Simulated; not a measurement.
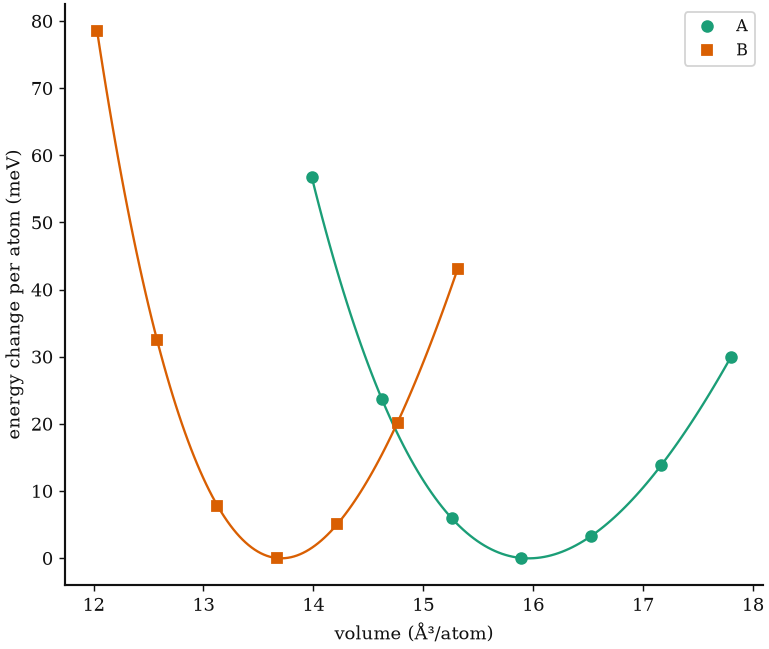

The figure compares two calculations of the energy against volume, each curve from its own zero. The first is for Zn, space group Im-3m (No. 229).

The cell holds 1 atom.

Method: plane-wave DFT, scalar-relativistic PAW made under PBE with cores redone for the functional, no dispersion; the given relaxed cell is scaled uniformly, energy at zero smearing counts from the unscaled cell, pressure at the given Fermi-Dirac smearing is positive in compression. Level: revPBE, no spin polarisation.

wave cutoff 420 eV; smearing width 0.1 eV; k mesh 16×16×16.

In the second, the level changes from revPBE to LDA, each curve being scaled from that level's own relaxed cell.

Which of A and B is the second calculation, and what did the change do?

Answer. B. The equilibrium volume falls from 15.96 to 13.71 Å³/atom (−14 %) and the bulk modulus rises from 56.7 to 93.0 GPa (+64 %). As usual, the local density approximation binds more tightly than this gradient-corrected functional.

V0 and the bulk modulus come from third-order Birch–Murnaghan fits.

Cost: 14 timed runs behind this took 0.63 to 1.7 s of wall time each (median 0.94 s), on 2 threads of Arm Neoverse V1 (where recorded). Some hosts were shared with other jobs. The program was a development build.
